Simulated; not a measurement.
System: SiGe, space group F-43m (No. 216), 2 atoms in the cell.

Space group F-43m (No. 216). a = 5.444 Å, b = 5.444 Å, c = 5.444 Å, α = 90.00°, β = 90.00°, γ = 90.00°
```
atom  site  symmetry       x       y       z
  Ge    4a      -43m  0.0000  0.0000  0.0000
  Si    4d      -43m  0.2500  0.2500  0.7500
```

Level of theory: DFT with r2SCAN, PAW plane waves, no spin polarisation, 8×8×8 k mesh, 500 eV cutoff, Methfessel-Paxton smearing of 0.15 eV.

What will the band structure and density of states look like? The path is Γ–X–U–K–Γ–L–W–X.

The material is gapped. The gap along this path is 0.69 eV and indirect, from the valence-band top at Γ to the conduction-band bottom between Γ and X; the smallest direct gap is 2.74 eV, at Γ. Three bands meet at the valence-band top at Γ: it is triply degenerate (spin aside). The direct gaps are 2.88 eV at L, 4.23 eV at U and 4.23 eV at K. By projected weight, the top eV of the valence band is Ge 4p (55 %) and Si 3p (45 %); the bottom eV of the conduction band is Si 3p (45 %), Ge 4p (25 %), Ge 4s (20 %) and Si 3s (15 %).

The structure was built from a prototype or by substitution, so it need not be a known phase. The cell is at 5 GPa in this functional.

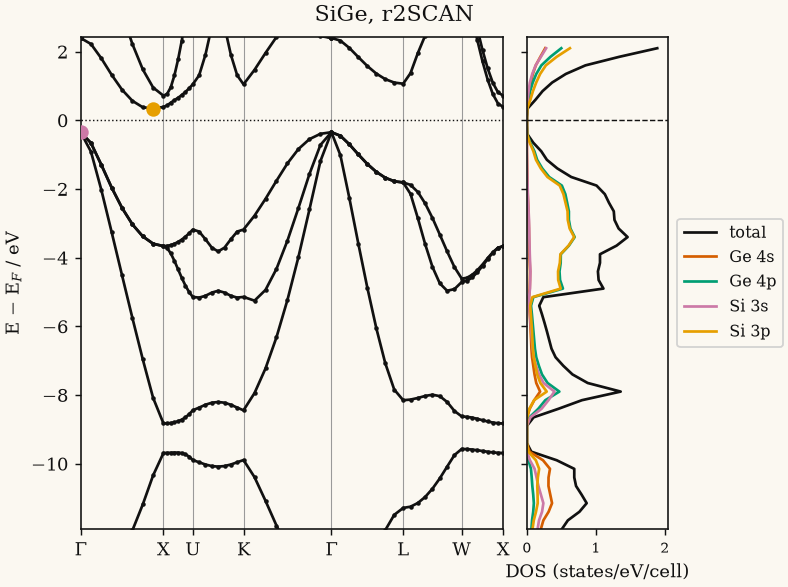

Band structure and density of states. Energies are counted from the Fermi level. The path runs straight from each named point to the next. The partial curves are projected on Löwdin-orthogonalised atomic shells.

Run time: the run behind this (2 atoms in its input) took 32 s of wall time on one thread (processor not recorded). The program was a development build.
